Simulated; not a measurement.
GeSi₃: band-structure calculation (part 2 of 2)

Continued. System: GeSi₃ (R3m, 4 atoms in the cell). Method: DFT, PBE0, plane waves, PAW, no spin polarisation; cutoff 420 eV, 6×6×6 k-mesh, fixed occupations. The structure was built on a prototype by a generator. The geometry comes from this level: r2SCAN.

Geometry of the input (Å; fractional positions):
```
1.9427  1.1216  6.3410
-1.9427  1.1216  6.3410
0.0000  -2.2432  6.3410
Si 1.0013  0.0013  0.0013
Si 0.4987  0.4987  0.4987
Si 0.3750  0.3750  0.3750
Ge 0.8750  0.8750  0.8750
```

**Output, continued**
```
--- Per-component energies (eV) ---
  E_band       = -205.284337
  E_kinetic    = 231.867223
  E_local      = -3042.600402  (includes V_loc(G=0)·N_el)
  E_nonlocal   = 496.188723
  E_hartree    = 1348.978804
  E_xc         = -186.382186
  E_vxc        = -159.253702  (∫ρ·V_xc dr)
  E_exx        = -81.907855  (= α·E_x^exact, valence–valence)
  E_paw        = -3534.600078  (= ΣΔE_a)
  E_vpaw       = -265.628174  (= ΣTr[D̂ρ^β])
  E_aug_tail   = 0.000310  (compensation charges beyond the density's cutoff)
  E_ewald      = -1436.150775
  E_core_change = -0.573068  (= ΣΔE_core)
  E_smearing   = -0.000000  (= −TS)
  E_closure    = -0.000000  (closes the sum)
  Σ components = -6205.179304   (vs F -6205.179304, Δ=-9.09e-13)
--- Forces (eV/Å), atoms counted from 1 ---
  atom   1  Si     0.00000000    -0.00000000     0.02569525
  atom   2  Si     0.00000000     0.00000000    -0.02269651
  atom   3  Si     0.00000000     0.00000000    -0.00243402
  atom   4  Ge     0.00000000     0.00000000    -0.00049301
  max |Σ_I F_I| component: 7.17e-5 eV/Å
--- Stress (GPa, compression-positive) ---
       -0.093516       0.000000       0.000000
        0.000000      -0.093516      -0.000000
        0.000000      -0.000000      -0.247375
  P = ⅓ Tr σ = -0.1448 GPa (-1.448 kbar)
--- Band table (eV; the first three rows and the last of 32) ---
  k-point 0: bands = ["-21.1673", "-21.1632", "-21.1632", "-21.1345", "-21.1345", "-7.4179", "-4.8708", "-1.7609", "4.7546", "4.7546", "6.1976", "6.2129", "6.2129", "8.6606", "10.0755", "10.0755", "10.1436", "10.2443"]
  k-point 1: bands = ["-21.1667", "-21.1631", "-21.1616", "-21.1351", "-21.1339", "-7.0572", "-4.5698", "-1.5629", "2.7956", "3.9313", "4.3290", "5.3383", "5.5193", "9.5297", "9.8596", "10.6338", "11.2860", "11.6730"]
  k-point 2: bands = ["-21.1674", "-21.1611", "-21.1588", "-21.1361", "-21.1323", "-6.0090", "-3.8531", "-1.6467", "1.0132", "1.2792", "3.7395", "3.9418", "4.2398", "8.9559", "9.4771", "11.5954", "12.2580", "12.8628"]
  k-point 31: bands = ["-21.1673", "-21.1632", "-21.1632", "-21.1345", "-21.1345", "-6.7158", "-6.3504", "1.4705", "1.8309", "5.1284", "5.1284", "5.4942", "5.4942", "9.2056", "9.2869", "10.9637", "10.9637", "11.3970"]
```

**File bands.tsv**
```
# k_distance	band_0	band_1	band_2	band_3	band_4	band_5	band_6	band_7	band_8	band_9	band_10	band_11	band_12	band_13	band_14	band_15	band_16	band_17
# fermi_ev = 6.212900
# lock_threshold_ev = 1e-6
# [0, 0, 0] at k_distance = 0.000000
# [-0.5, -0.5, -0.5] at k_distance = 0.495444
# [-0.5, -0.1875243836, -0.8124756164] at k_distance = 1.506094
# [-0.1875243836, 0.1875243836, -0.5] at k_distance = 1.856448
# [0, 0, -0.5] at k_distance = 2.462964
# [0, 0.3437621918, -0.3437621918] at k_distance = 3.043632
# [-0.3437621918, 0, -0.6562378082] at k_distance = 3.379055
# [-0.5, 0, -0.5] at k_distance = 3.884380
# [0.148437, -0.427083, -0.427083] at k_distance = 5.627815
# levels_relative_to = fermi_ev
# free_energy_ev = -6205.179304
# largest_residual_norms_ev = 2.822e-4 3.524e-4 4.051e-4 3.279e-4 3.982e-4 3.728e-4 3.639e-4 4.096e-4 9.382e-4 6.198e-4 6.935e-4 7.258e-4 7.256e-4 6.074e-4 6.890e-4 1.238e-3 1.141e-3 1.292e-3
0.000000	-27.380233	-27.376063	-27.376063	-27.347368	-27.347368	-13.630806	-11.083671	-7.973753	-1.458299	-1.458299	-0.015317	0.000000	0.000000	2.447684	3.862562	3.862562	3.930713	4.031409
0.495444	-27.380200	-27.376065	-27.376065	-27.347360	-27.347360	-12.928712	-12.563296	-4.742447	-4.381955	-1.084451	-1.084451	-0.718715	-0.718715	2.992698	3.073979	4.750831	4.750831	5.184138
1.506094	-27.377317	-27.373842	-27.371840	-27.347498	-27.346549	-10.309641	-9.893981	-8.103875	-7.748826	-4.711777	-4.579715	-2.715185	-2.605930	2.959562	3.260764	6.660716	6.753699	7.104258
1.856448	-27.377317	-27.373842	-27.371840	-27.347498	-27.346549	-10.309641	-9.893981	-8.103875	-7.748826	-4.711777	-4.579715	-2.715185	-2.605930	2.959562	3.260764	6.660716	6.753699	7.104258
2.462964	-27.381125	-27.372710	-27.370477	-27.349516	-27.344281	-10.854757	-10.485592	-7.549689	-7.250069	-4.037175	-3.946313	-2.650041	-2.432264	2.566746	2.958341	5.830482	6.096950	7.114155
3.043632	-27.377235	-27.373805	-27.371914	-27.347302	-27.346747	-10.317293	-9.826404	-8.123012	-7.733507	-4.960577	-4.404708	-2.943171	-2.514191	2.681467	4.702202	4.768801	6.918172	7.892542
3.379055	-27.377235	-27.373805	-27.371914	-27.347302	-27.346747	-10.317293	-9.826404	-8.123012	-7.733507	-4.960577	-4.404708	-2.943171	-2.514191	2.681467	4.702202	4.768801	6.918172	7.892542
3.884380	-27.381126	-27.372736	-27.370456	-27.349517	-27.344280	-11.132549	-9.260054	-8.862540	-7.945430	-3.286575	-3.265480	-1.413721	-1.404733	1.790211	1.954504	2.554869	4.842816	4.891827
5.627815	-27.380948	-27.373025	-27.370725	-27.349419	-27.344509	-11.219172	-10.260362	-7.822804	-7.585943	-3.185108	-3.163639	-2.017009	-1.435866	1.708737	2.342367	3.044110	4.880725	5.047963
```

**File rho_z.tsv**
```
# z_ang	rho[e/angstrom^3]
# format = dft-planar-average/11
# lattice	1.942652749	1.121591088	6.340967620
# lattice	-1.942652749	1.121591088	6.340967620
# lattice	0.000000000	-2.243182175	6.340967620
# sites	4
# site	14	1.942652749	1.121591088	6.366388749
# site	14	0.000000000	0.000000000	9.486828094
# site	14	0.000000000	0.000000000	7.133724946
# site	32	0.000000000	0.000000000	16.644105838
0.000000	3.211610e-1
0.249113	2.496878e-1
0.498226	2.228101e-1
0.747339	2.148296e-1
0.996452	2.137102e-1
1.245565	2.132115e-1
1.494678	2.104534e-1
1.743791	2.051360e-1
1.992903	1.978916e-1
2.242016	1.899262e-1
2.491129	1.826657e-1
2.740242	1.778076e-1
2.989355	1.765926e-1
3.238468	1.794618e-1
3.487581	1.857904e-1
3.736694	1.944186e-1
3.985807	2.042476e-1
4.234920	2.155159e-1
4.484033	2.312698e-1
4.733146	2.591927e-1
4.982259	3.197148e-1
5.231372	4.457204e-1
5.480484	6.426750e-1
5.729597	8.220247e-1
5.978710	8.420417e-1
6.227823	6.810677e-1
6.476936	4.693607e-1
```

**File v_z.tsv**
```
# z_ang	v_es[eV]	v_tot[eV]
# format = dft-planar-average/11
# xc	pbe0
# density_cutoff_ev	1680
# datasets	Si=:simpson_from_first_knot:soft:fock:shift=0	Ge=:simpson_from_first_knot:soft:fock:shift=0
# lattice	1.942652749	1.121591088	6.340967620
# lattice	-1.942652749	1.121591088	6.340967620
# lattice	0.000000000	-2.243182175	6.340967620
# sites	4
# site	14	1.942652749	1.121591088	6.366388749
# site	14	0.000000000	0.000000000	9.486828094
# site	14	0.000000000	0.000000000	7.133724946
# site	32	0.000000000	0.000000000	16.644105838
0.000000	9.591647e-1	-6.655211e0
0.249113	1.482763e0	-6.060291e0
0.498226	2.226251e0	-5.242389e0
0.747339	3.057418e0	-4.341673e0
0.996452	3.717743e0	-3.599848e0
1.245565	3.979292e0	-3.281827e0
1.494678	3.834879e0	-3.449168e0
1.743791	3.306081e0	-4.032279e0
1.992903	2.464178e0	-4.897967e0
2.242016	1.536725e0	-5.848092e0
2.491129	7.449170e-1	-6.687409e0
2.740242	2.461769e-1	-7.224703e0
2.989355	1.277531e-1	-7.349995e0
3.238468	4.097036e-1	-7.046070e0
3.487581	1.044038e0	-6.363121e0
3.736694	1.914104e0	-5.456838e0
3.985807	2.807391e0	-4.559589e0
4.234920	3.474990e0	-3.876217e0
4.484033	3.864002e0	-3.472156e0
4.733146	4.025415e0	-3.350709e0
4.982259	3.898965e0	-3.553350e0
5.231372	3.410739e0	-4.094630e0
5.480484	2.664354e0	-4.865384e0
5.729597	1.871467e0	-5.699383e0
5.978710	1.211683e0	-6.415582e0
6.227823	8.086633e-1	-6.850098e0
6.476936	7.219475e-1	-6.932964e0
```

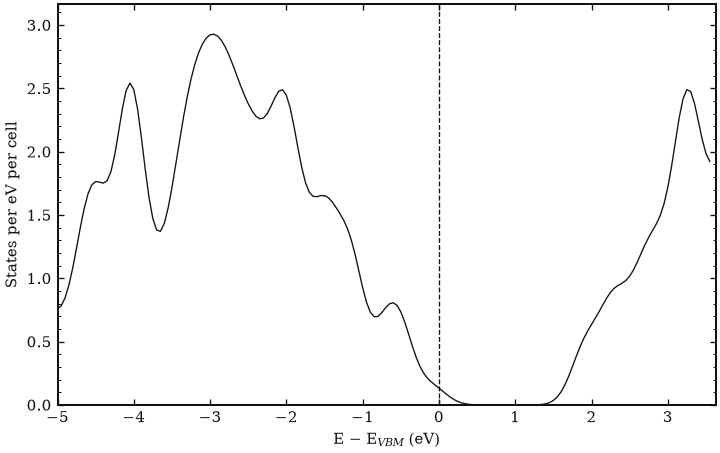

Fig. 1: Density of states (the curve is built from the levels of the k mesh with Gaussians 0.4 eV wide, which also blur the band edges), with energies from the valence-band top. There is a gap of 1.79 eV on the k-point mesh. Small ripples come from the finite k-point mesh.

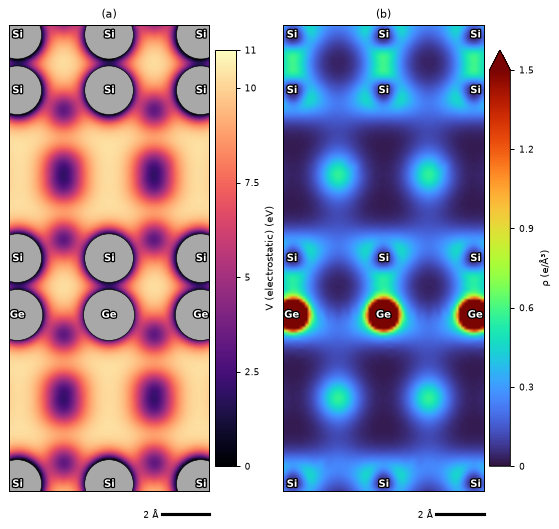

Fig. 2: (a) electrostatic potential (local pseudopotential plus Hartree) felt by an electron; (b) valence pseudo-density on the (010) plane of the conventional cell. Grey discs, where drawn, cover atomic cores. The plane passes through Si and Ge nuclei. Si–Si (2.35 Å): ρ is about 0.59 e/Å³ halfway, a local maximum along the line. Si–Ge (2.40 Å): ρ is about 0.55 e/Å³ halfway. Away from the nuclei the density in this plane falls to 0.02 e/Å³ at its lowest. Outside the cores the potential energy rises away from the atoms and is highest about 2.4 Å from the nearest atoms; outside the discs it spans about 10 eV, and its zero is arbitrary. The plotted fields are those of the smooth pseudo-waves, so they aren't physical inside the PAW spheres.

The PBE0 single point behind this (4 atoms in its input) needed 12 min of wall time on 2 threads (processor not recorded). The command was `dft run input.yaml --threads 2 --pin off --max-ram 2211MiB --backend cpu --events-out ev --progress --plain --runs-dir out`. The program was a development build.
